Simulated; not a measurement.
## Be in Ag(111), 2x2: scattering by a point defect

How strong a scatterer is Be in Ag(111), 2x2, and does relaxation matter?

Calculated with an electronic-structure code; plane-wave DFT, PBE, PAW files; ballistic transport by layer matching (Landauer), zero bias; PAW set soft_1, in the first sound run; inputs show where later runs differ.

### Step 1. Set-up

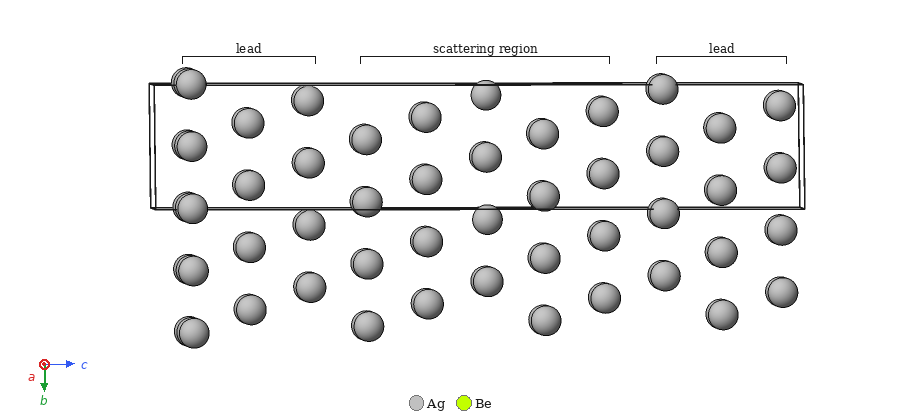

Start, viewed from the side, with the c axis across the page; silver light grey, beryllium green. 1×2×1 cells are drawn. Be lies hidden behind other atoms in this view. Some periodic images of atoms are drawn too.

The cell holds 44 atoms: 43 Ag and 1 Be. Cell: a = 5.779 Å, b = 5.779 Å, c = 26.004 Å, α = 86.8°, β = 93.2°, γ = 120.0°. It derives from Ag. Regions: lead, 24 atoms (24 Ag); scattering region, 20 atoms (19 Ag and 1 Be). The structure is stacked along c, and the current runs across the ab planes.

### Step 2. Transmission at ideal sites

The defect sits in one plane of the supercell, all atoms on ideal sites; the layers about the cell's end are the lead. The mesh across the current, 10×10, is finer than the density's, because channels open and close sharply across the zone. Energies from -0.1 to 0.1 eV in steps of 0.05 eV are too few for the program's thermal sum, so it prints no conductance; for a metal the transmission near the Fermi level serves, at a fraction of the cost.

Input file input.yaml:

```yaml
crystal:
  lattice:
    - [5.7787594586, 0.0, 0.0]
    - [-2.8893797293, 5.0045524935, 0.0]
    - [-1.4446898646, 0.8340920822, 25.9508553696]
  atoms:
    - { symbol: Ag, position: [0.0075757576, 0.9924242424, 0.0454545455] }
    - { symbol: Ag, position: [0.0075757576, 0.4924242424, 0.0454545455] }
    - { symbol: Ag, position: [0.5075757576, 0.9924242424, 0.0454545455] }
    - { symbol: Ag, position: [0.5075757576, 0.4924242424, 0.0454545455] }
    - { symbol: Ag, position: [0.1893939394, 0.3106060606, 0.1363636364] }
    - { symbol: Ag, position: [0.1893939394, 0.8106060606, 0.1363636364] }
    - { symbol: Ag, position: [0.6893939394, 0.3106060606, 0.1363636364] }
    - { symbol: Ag, position: [0.6893939394, 0.8106060606, 0.1363636364] }
    - { symbol: Ag, position: [0.3712121212, 0.1287878788, 0.2272727273] }
    - { symbol: Ag, position: [0.3712121212, 0.6287878788, 0.2272727273] }
    - { symbol: Ag, position: [0.8712121212, 0.1287878788, 0.2272727273] }
    - { symbol: Ag, position: [0.8712121212, 0.6287878788, 0.2272727273] }
    - { symbol: Ag, position: [0.053030303, 0.946969697, 0.3181818182] }
    - { symbol: Ag, position: [0.053030303, 0.446969697, 0.3181818182] }
    - { symbol: Ag, position: [0.553030303, 0.946969697, 0.3181818182] }
    - { symbol: Ag, position: [0.553030303, 0.446969697, 0.3181818182] }
    - { symbol: Ag, position: [0.2348484848, 0.2651515152, 0.4090909091] }
    - { symbol: Ag, position: [0.2348484848, 0.7651515152, 0.4090909091] }
    - { symbol: Ag, position: [0.7348484848, 0.2651515152, 0.4090909091] }
    - { symbol: Ag, position: [0.7348484848, 0.7651515152, 0.4090909091] }
    - { symbol: Be, position: [0.4166666667, 0.0833333333, 0.5] }
    - { symbol: Ag, position: [0.4166666667, 0.5833333333, 0.5] }
    - { symbol: Ag, position: [0.9166666667, 0.0833333333, 0.5] }
    - { symbol: Ag, position: [0.9166666667, 0.5833333333, 0.5] }
    - { symbol: Ag, position: [0.0984848485, 0.9015151515, 0.5909090909] }
    - { symbol: Ag, position: [0.0984848485, 0.4015151515, 0.5909090909] }
    - { symbol: Ag, position: [0.5984848485, 0.9015151515, 0.5909090909] }
    - { symbol: Ag, position: [0.5984848485, 0.4015151515, 0.5909090909] }
    - { symbol: Ag, position: [0.2803030303, 0.2196969697, 0.6818181818] }
    - { symbol: Ag, position: [0.2803030303, 0.7196969697, 0.6818181818] }
    - { symbol: Ag, position: [0.7803030303, 0.2196969697, 0.6818181818] }
    - { symbol: Ag, position: [0.7803030303, 0.7196969697, 0.6818181818] }
    - { symbol: Ag, position: [0.4621212121, 0.0378787879, 0.7727272727] }
    - { symbol: Ag, position: [0.4621212121, 0.5378787879, 0.7727272727] }
    - { symbol: Ag, position: [0.9621212121, 0.0378787879, 0.7727272727] }
    - { symbol: Ag, position: [0.9621212121, 0.5378787879, 0.7727272727] }
    - { symbol: Ag, position: [0.1439393939, 0.8560606061, 0.8636363636] }
    - { symbol: Ag, position: [0.1439393939, 0.3560606061, 0.8636363636] }
    - { symbol: Ag, position: [0.6439393939, 0.8560606061, 0.8636363636] }
    - { symbol: Ag, position: [0.6439393939, 0.3560606061, 0.8636363636] }
    - { symbol: Ag, position: [0.3257575758, 0.1742424242, 0.9545454545] }
    - { symbol: Ag, position: [0.3257575758, 0.6742424242, 0.9545454545] }
    - { symbol: Ag, position: [0.8257575758, 0.1742424242, 0.9545454545] }
    - { symbol: Ag, position: [0.8257575758, 0.6742424242, 0.9545454545] }
kpoints:
  mp_grid: { grid: [4, 4, 1] }
hamiltonian:
  xc: pbe
  pseudopotentials: { kind: paw, paw: { folder: soft_1 } }
scf:
  occupations: { method: fermi_dirac, width: 0.1 }
output:
  transmission: { leads: [[0, 4]], kmesh: [10, 10], e_range: [-0.1, 0.1], de: 0.05 }
  write_potential: true
  write_density: true
  volumetric_format: npy
  elf: true
```

Launch:

```
$ dft run input.yaml --threads 4 --pin off --max-ram 15360MiB --backend cpu --events-out ev --progress --plain --runs-dir out
```

Numbers of over 12 decimals in the logs are rounded to 6 here.

The program printed:

```text
Engine: dft, aarch64-unknown-linux-gnu
Pseudopotentials: kind: paw
Pseudopotential: Ag, paw, valence charge 19, recommended cutoff 420 eV (normal), soft_1/Ag.paw
Pseudopotential: Be, paw, valence charge 2, recommended cutoff 420 eV (normal), soft_1/Be.paw
Functional definition: PBE
  parameter kappa = 0.804
  parameter beta = 0.066725
  exchange = pbe_x(kappa = kappa, mu = beta*pi^2/3)
  correlation = pbe_c(beta = beta)
Crystal: 44 atoms, lattice volume = 750.501 Å³
Basis set: ecut = 420 eV, 14721 PW (Γ)
Bands: 492, of which v1, the nominal top of the filled ones, is band 410 counted from 1 (409 counted from 0)
Symmetry: 4 space group operations
Space group: C2/m (ITA 12), of the structure as read, at distance tolerance 9.1e-5 Å
k-points: 7 of 16
Non-local potential: Ag, projectors of the file, l = 0: 3, l = 1: 2, l = 2: 2, l = 3: 1
Non-local potential: Be, projectors of the file, l = 0: 2, l = 1: 2, l = 2: 1
PAW form: soft (Blöchl's): semilocal exchange-correlation on the pseudo side does not see the compensation charge
PAW one-centre angular grid: Ag, 590 points (default); XC on 64 Gauss nodes
PAW one-centre angular grid: Be, 110 points (default); XC on 64 Gauss nodes
Initial density: superposition of atomic densities (chi_scale 0.1, normalization cell, long waves kept (reshape's long-wave potential 0.35 eV rms))
Initial wavefunctions: pseudopotential atomic-orbital guess
Functional: x = pbe(κ = 0.804, μ = 0.219515), c = pbe(β = 0.066725)
SCF iter   1: F=—  HF=-326499.512200 eV  |F-HF|=—  |Δ(HF+E_count)|=         —  Δρ=7.20e-2  dr2=1.13e2  ethr=3.10e-3  ⟨swp⟩=5.4  Hψ=11648  notcnv=0  defer=24
preconditioner: auto → Kerker (q_TF=auto, 2.768 Å⁻¹)  [metal: Δε(μ)=0.062 eV  Ē_g=10.044 eV  σ=0.100 eV  W_gap=0.15  n_scr=292 (ndim 8)  ℏωp=29.5 eV  f_vac=0.000  D(μ)=14.81/eV (n_scr^D=82)]
SCF iter   2: F=—  HF=-326489.310701 eV  |F-HF|=—  |Δ(HF+E_count)|=    1.02e1  Δρ=2.49e-2  dr2=3.59e1  ethr=3.10e-3  ⟨swp⟩=2.0  Hψ=5500  notcnv=0  defer=421
SCF iter   3: F=—  HF=-326487.682548 eV  |F-HF|=—  |Δ(HF+E_count)|=    1.63e0  Δρ=8.89e-3  dr2=1.21e1  ethr=3.10e-3  ⟨swp⟩=1.0  Hψ=3962  notcnv=0  defer=422
SCF iter   4: F=—  HF=-326487.540573 eV  |F-HF|=—  |Δ(HF+E_count)|=   1.42e-1  Δρ=3.54e-3  dr2=1.29e0  ethr=1.48e-3  ⟨swp⟩=2.1  Hψ=3092  notcnv=0  defer=422
SCF iter   5: F=—  HF=-326487.491353 eV  |F-HF|=—  |Δ(HF+E_count)|=   4.92e-2  Δρ=1.75e-3  dr2=3.16e-1  ethr=1.58e-4  ⟨swp⟩=1.0  Hψ=3962  notcnv=0  defer=422
SCF iter   6: F=—  HF=-326487.483911 eV  |F-HF|=—  |Δ(HF+E_count)|=   7.44e-3  Δρ=1.04e-3  dr2=1.47e-2  ethr=3.85e-5  ⟨swp⟩=1.0  Hψ=3020  notcnv=0  defer=422
SCF iter   7: F=—  HF=-326487.483761 eV  |F-HF|=—  |Δ(HF+E_count)|=   1.50e-4  Δρ=1.66e-4  dr2=9.33e-4  ethr=1.79e-6  ⟨swp⟩=2.9  Hψ=5478  notcnv=0  defer=422
SCF iter   8: F=—  HF=-326487.483835 eV  |F-HF|=—  |Δ(HF+E_count)|=   7.33e-5  Δρ=5.73e-5  dr2=1.28e-4  ethr=1.14e-7  ⟨swp⟩=2.0  Hψ=3566  notcnv=0  defer=422
SCF iter   9: F=—  HF=-326487.483821 eV  |F-HF|=—  |Δ(HF+E_count)|=   1.34e-5  Δρ=3.12e-5  dr2=1.11e-5  ethr=1.56e-8  ⟨swp⟩=2.0  Hψ=4141  notcnv=0  defer=422
SCF iter  10: F=—  HF=-326487.484475 eV  |F-HF|=—  |Δ(HF+E_count)|=   6.54e-4  Δρ=1.20e-5  dr2=3.68e-6  ethr=1.36e-9  ⟨swp⟩=2.0  Hψ=5795  notcnv=0  defer=422
SCF iter  11: F=—  HF=-326487.484475 eV  |F-HF|=—  |Δ(HF+E_count)|=   1.48e-7  Δρ=2.09e-6  dr2=1.13e-7  ethr=4.49e-10  ⟨swp⟩=2.0  Hψ=3102  notcnv=0  defer=422
SCF iter  12: F=-326487.484475 eV  HF=-326487.484475 eV  |F-HF|=1.90e-8  |Δ(HF+E_count)|=   1.01e-8  Δρ=8.87e-7  dr2=2.43e-8  ethr=1.22e-11  ⟨swp⟩=8.3  Hψ=12821  notcnv=0
SCF 1 converged in 12 iterations: F = -326487.484475 eV  dr2 = 2.43e-8
  greatest PAW one-centre occupation: 1.001 electrons in one spin orbital (limit 2), on the Ag atom at site 22 (counted from 0), in its partial waves of l = 0
transmission: 104 of 1023 steps passed
transmission: 212 of 1023 steps passed
[...]
transmission: 1023 of 1023 steps passed
SCF converged after 12 iterations
Free energy (F): -326487.484475 eV
Harris-Foulkes:  -326487.484475 eV  (|F-HF|=1.90e-8)
Internal energy: -326487.004314 eV  (E = F + TS)
E sigma→0 (E₀):  -326487.244395 eV
Entropy (-TS):   -0.480161 eV (-10.913 meV/atom)
Fermi energy:    16.832314 eV
--- Per-component energies (eV) ---
  E_band       = -10411.303548
  E_kinetic    = 20131.382147
  E_local      = -94918.439161  (includes V_loc(G=0)·N_el)
  E_nonlocal   = 1364.932079
  E_hartree    = 46596.484114
  E_xc         = -6863.720903
  E_vxc        = -8683.329912  (∫ρ·V_xc dr)
  E_paw        = -170136.238523  (= ΣΔE_a)
  E_vpaw       = -21498.819293  (= ΣTr[D̂ρ^β])
  E_aug_tail   = 0.016140  (compensation charges beyond the density's cutoff)
  E_ewald      = -122661.420206
  E_smearing   = -0.480161  (= −TS)
  E_closure    = -0.000000  (closes the sum)
  Σ components = -326487.484475   (vs F -326487.484475, Δ=0.00e0)
--- Band table (eV; the first three rows and the last of 7) ---
  k-point 0: bands = [... 406 lower, 17.1709, 17.1766, 17.4113, 17.4270, 17.5309, 17.5389, 17.7143, 17.7344, ... 78 higher]
  k-point 1: bands = [... 406 lower, 16.5647, 16.6460, 16.6646, 16.8029, 16.9611, 17.0040, 17.1285, 17.1430, ... 78 higher]
  k-point 2: bands = [... 406 lower, 16.5354, 16.6595, 16.6735, 16.6932, 16.7641, 16.7976, 16.8120, 17.2274, ... 78 higher]
  k-point 6: bands = [... 406 lower, 16.4310, 16.4841, 16.4848, 16.9432, 16.9591, 17.0275, 17.0305, 17.1581, ... 78 higher]
--- Transmission ---
  basis      : 253 plane waves across, 33 finite elements along
  points     : 31, standing for a mesh of 10 x 10
  energies   : 5 from -0.100000 to 0.100000 eV about the Fermi level, 0.050000 eV apart; the leads are filled to 0.000000 eV, and channels, transmission and decay are at 0.000000 eV
  crystal 0  : Ag4, at the sites [0, 4], period 2.3592 Å, over 23.59 Å; its Hamiltonian steps by up to 6.0 meV
    offset         : up to 0.0000 Å between an atom of the period and one for which it stands
    channels       : 3.210000e0 a spin
    conductance    : none, the energies end too early or step too widely for 300 K: set another output.transmission.e_range or a lower de, or, where they end at an eighth of basis.ecutwfc, a higher one
  junction   : crystal 0 to crystal 0, 0.70 to 24.29 Å
    transmission   : 3.047053e0 a spin
    conductance    : none, the energies end too early or step too widely for 300 K: set another output.transmission.e_range or a lower de, or, where they end at an eighth of basis.ecutwfc, a higher one
```

Elapsed: 6.8 min, on 4 threads of Arm Neoverse V1, shared host; peak memory 6.3 GiB.

This run has no spin polarisation although its electron count is odd.

This step gave:

```yaml
free_energy: -326487.4845 eV
energy_at_zero_smearing: -326487.2444 eV
fermi_energy: 16.83 eV
cell_area: 28.92 Å²
transmission_per_spin_nearest_the_fermi_level: 3.047
open_channels_per_spin_nearest_the_fermi_level: 3.21
step_of_the_lead_s_potential: 6 meV
```

Per spin. The transmission, zone mean by energy, zero at the Fermi level:

| energy (eV) | transmission, zone mean |
| --- | --- |
| -0.1000 | 3.03 |
| -0.0500 | 3.04 |
| 0.0000 | 3.05 |
| 0.0500 | 3.05 |
| 0.1000 | 3.02 |

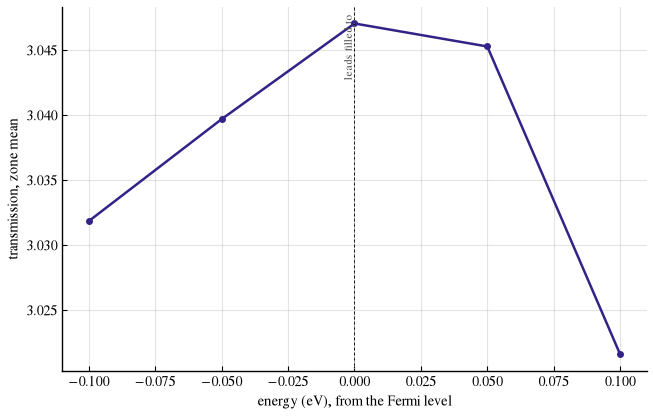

Transmission, zone mean, plotted against energy.

Per spin. The open channels, zone mean, lead stays at 3.21 for energy from -0.1 to 0.1 eV.

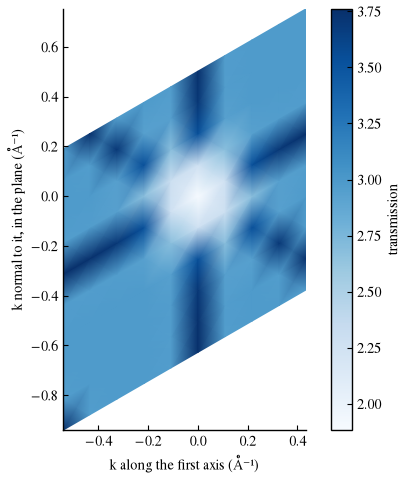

Transmission over k1 and k2. At 0.0000 eV from the Fermi level.

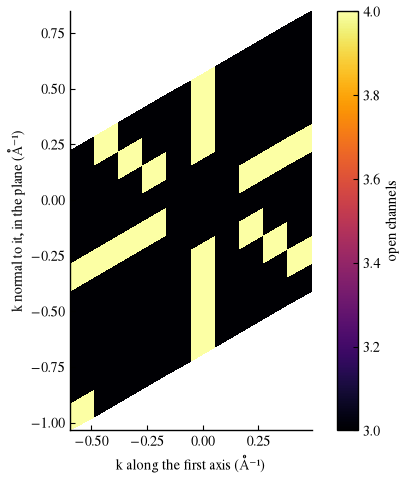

Open channels over k1 and k2. At 0.0000 eV from the Fermi level.

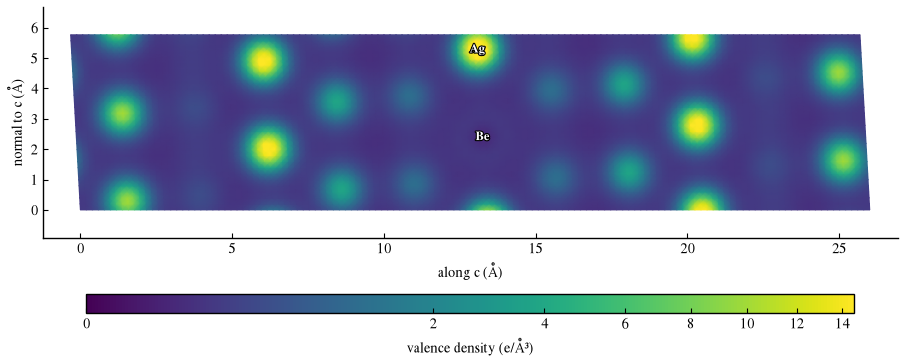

Valence density in the ca plane at fractional y = 0.083, with atoms of Be and Ag within 0.2 Å of it. It is the smooth field of the valence electrons, not physical close to the nuclei. The colour scale is stretched toward low values.

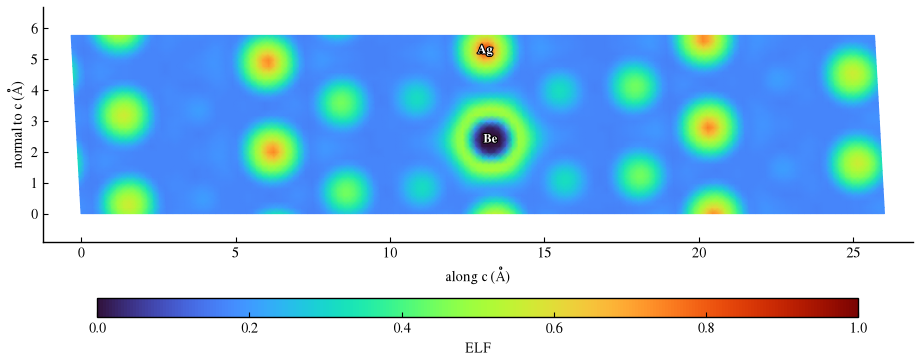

ELF in the ca plane at fractional y = 0.083, with atoms of Be and Ag within 0.2 Å of it. It is the smooth field of the valence electrons, not physical close to the nuclei.

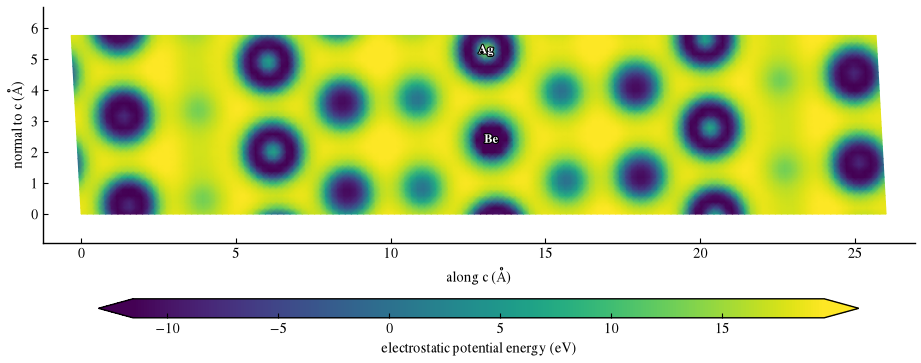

Electrostatic potential energy in the ca plane at fractional y = 0.083, with atoms of Be and Ag within 0.2 Å of it. With pseudopotentials it is smooth inside the atoms' cores, unlike the true potential.

Over the solved energies the transmission per spin lies between 3.02 and 3.05, out of 3.21 channels of the lead on average (up to 3.21).

### Step 3. Resistance at ideal sites

This step: plane-wave DFT, PBE, PAW files; ballistic transport by layer matching (Landauer), zero bias; area resistance of the defect plane and resistivity an atomic per cent; PAW set soft_1.

This step gave:

```
area resistance                                                                                 : 0.06341 fΩ m²
T over the leads' mean channel count                                                            : 0.9483
resistivity per at.% scaled from this dense plane, with the factor 3/4 for isotropic scattering : 0.8063 µΩ cm
```

Averaged over the energies near the Fermi level, 94.8 % of the channels pass, which makes 0.0634 fΩ m².

By hand, with T and the leads' channels N averaged over the energies near the Fermi level: RA = A (h/2e²)(1/T − 1/N) = 28.92×10⁻²⁰ m² × 12 906 Ω × (1/3.044 − 1/3.210) = 0.0634 fΩ m². Per atomic per cent: RA × A / V_atom × 0.01 × 3/4 = 0.806 µΩ cm, with the host's V_atom = 17.06 Å³.

[end of part 1 of 3]

[Logs are printed without paths, hosts, clocks, repeated set-up lines and the standing remarks that a program may print on its own settings, such as how far it seeks lower states.]

[Hosts, paths, dates, database ids (printed as entryN), source tags and the programs' standing remarks are cut or masked in the printed files.]
